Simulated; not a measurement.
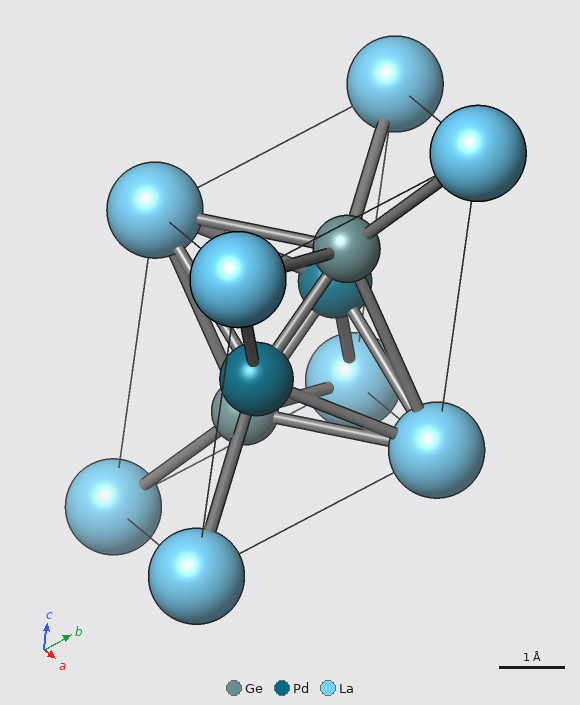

A ball-and-stick rendering, viewed slightly off an axis. Thin lines show the simulation cell, with boundary atoms drawn in all their periodic places.

```
CELL_PARAMETERS angstrom
0.00000 4.27723 0.00000
4.27723 0.00000 0.00000
2.13862 2.13862 -4.90279
ATOMIC_POSITIONS crystal
Ge 0.37500 0.37500 0.25000
Ge 0.62500 0.62500 0.75000
Pd 0.75000 0.25000 0.50000
Pd 0.25000 0.75000 0.50000
La 0.00000 0.00000 0.00000
```

Electronic-structure method: DFT, PAW plane waves, PBE, spin-orbit. Parameters: a kinetic-energy cutoff of 420 eV, k-grid 7×7×6, Fermi-Dirac smearing of 0.1 eV, spinor wavefunctions. The pressure of the cell is 14 GPa.

> What does a Bader analysis give?

La +1.47 e; Ge -0.11 e; Pd -0.62 e.

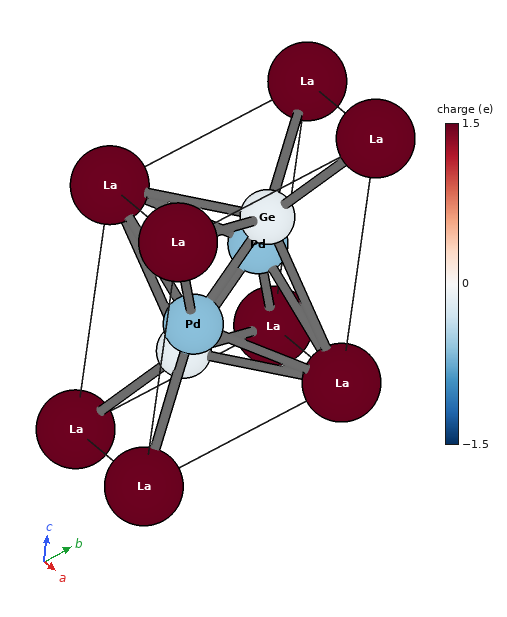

The atoms coloured by those charges.

Where the cell comes from: a generated cell, made by putting these elements into a known structure type (the compound may or may not exist in this form). No relaxation was applied. The program was used for an electronic-structure calculation on it.

At this level of theory the cell isn't at rest (compressed, at 14 GPa), so its distances can differ from those at equilibrium, the more so the softer the solid.

The run behind this (5 atoms in its input) took 6 min on 2 threads (processor not recorded). The program was a development build.
